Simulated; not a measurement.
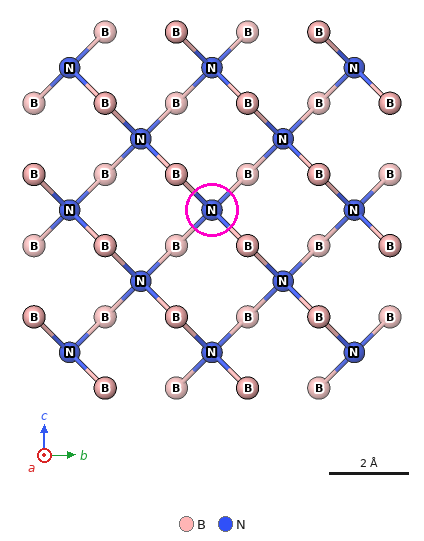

Perfect BN. The picture is a ball-and-stick view of the atoms within 5.4 Å of one point, in a slice 3.4 Å thick across the line of sight, seen along the a axis.

Level of theory: DFT, PBEsol, PAW, plane waves. (plane-wave cutoff 420 eV; k-point mesh 1 × 1 × 1; mesh shifted by (0.25, 0.25, 0.25); collinear spin) Fermi-Dirac smearing of 0.01 eV. A uniform background neutralises the charged cell. The axes drawn are those of the host's conventional cell.

A nitrogen atom is replaced by boron at the ringed place, in charge state +1. The supercell has 64 sites, and the atoms are relaxed at the host's cell.

How do the neighbours respond?

Answer. In the host the N atom has 4 B at 1.56 Å; the B atom ends with 3 B at 1.58 to 1.68 Å. Of the host's atoms, a boron atom moves furthest from its site, by 0.21 Å. The B atom itself moves about 0.21 Å from where it was put, the exact value depending on how a shift of the host is counted. The cell's net moment is 1.00 μB.

The relaxed defect, seen from the same direction:

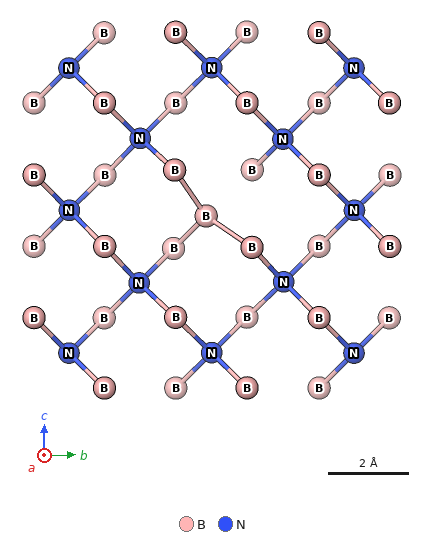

Limits of the set-up: the periodic images lie only 7.2 Å apart, so the values are limited by the cell's size; the cell is charged, on a uniform background, and energies carry no finite-size correction.

The run behind this (64 atoms in its input, 3 SCF iterations) needed 60 s (wall time) on 7 threads of Arm Neoverse V2. The command was `dft run in.yaml --threads 7 --pin off --max-ram 13300MiB --runs-dir r --events-out ev --progress --plain`. The machine was shared with other jobs. The program was a development build.
